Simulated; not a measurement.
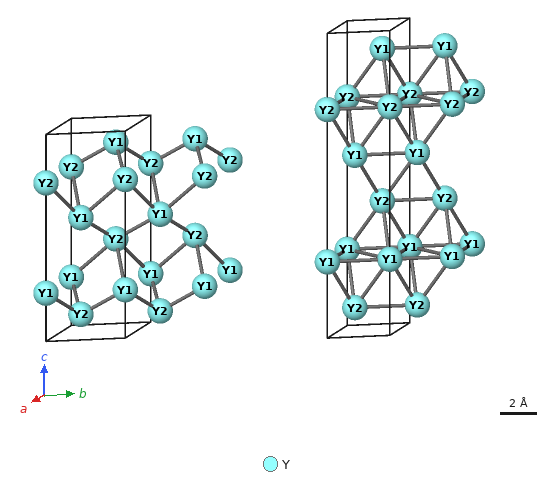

Two geometries of crystalline Y (built on the Sb_166 type) (coarse preliminary run), drawn at one scale. One is the start of a relaxation, the other its converged end. A ball-and-stick model of the conventional cell (3 times the calculation's cell), repeated 1 × 2 × 1 with one cell outlined, seen slightly off an axis. Lengths and directions refer to the drawn axes.

Method: DFT PBE, scalar-relativistic, plane waves, PAW. Settings: plane-wave cutoff 420 eV; k-point mesh 6 × 6 × 6; occupations gaussian; smearing width 0.1 eV; no spin polarisation; cell and atoms relaxed; force threshold 0.04 eV/Å; at most 70 steps.

### Which of the two is the end point?

The right one is the relaxed one. Case: Sb type (R-3m, No. 166). The largest moves relative to the cell, 0.29 Å, are those of Y1 and Y2. Y1 goes along +c. The drawn cell changes as follows: a = b 4.548 → 3.581 Å (−21.3 %), c 11.876 → 17.485 Å (+47.2 %); the volume changes by −8.7 %. Among the contacts that change: Y1–Y1 4.548 → 3.581 Å, Y1–Y2 3.070 → 3.573 Å, Y1–Y2 (another image) 3.536 → 3.573 Å. Bond angles that change, for instance: Y2–Y1–Y2 95.6° → 60.1°, Y2–Y1–Y2 91.7° → 119.9°, Y2–Y1–Y2 80.1° → 60.1°. The space group, which depends on the tolerance, stays R-3m (No. 166). The energy falls by 1.853 eV per cell of the calculation in 13 accepted moves (15 points after the start). Largest force component: 1.6 eV/Å at the start, 0.00038 eV/Å at the end. The pressure goes from −0.44 to 0.05 GPa. The SCF was repeated twice at an unchanged geometry on a basis and grid sized afresh for the cell, which shifted the energy by 67.3 meV per cell of the calculation at most.

Timing: the PBE cell relaxation behind this (2 atoms in its input) took 17 s of wall time on one thread (processor not recorded). The program was a development build.
